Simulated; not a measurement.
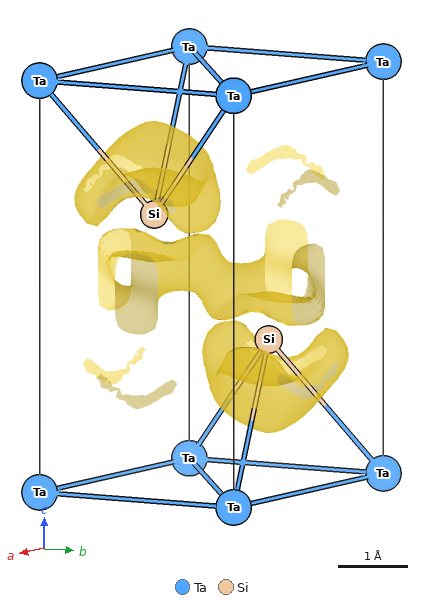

*TaSi2. Isosurface of the electron localisation function at 0.65 (yellow), seen at an oblique angle. Only the valence region is drawn (cores and ρ < 0.01 e/Å³ removed). Sticks mark near contacts.*

Space group P-3m1; a structure generated by program, which may or may not match a known phase; computed without spin polarisation.

Computed with an electronic-structure code, DFT PBE, scalar-relativistic, plane waves, PAW.

Core electrons are frozen (PAW), and the valence fields are smoothed inside the atomic spheres.

### Where are the electrons localised?

The ELF exceeds this value in two regions wrapped around Si (the valence shell of each) and sheets that run through the cell in two directions, counted in one cell of 3 atoms. Regions shared between cells count once.

Values along some short contacts:
Ta–Si (2.70 Å): the ELF peaks at about 0.75 in the valence shell of Si, 0.9 Å from its nucleus, and is about 0.35 at the midpoint. Ta–Ta (2.95 Å): the ELF is about 0.35 at the midpoint.

### Metal or insulator at this level of theory?

It is gapless in this calculation (a metal or semimetal).

Timing: a run of the PBE cell relaxation behind this (3 atoms in its input) took 86 s (wall time) on one thread of Arm Neoverse V2, with a peak memory of 0.46 GiB. Command: `dft run input.yaml --threads 1 --pin off --max-ram 2560MiB --backend cpu --events-out ev --progress --plain --runs-dir out`. The host was shared, and the program was a development build.
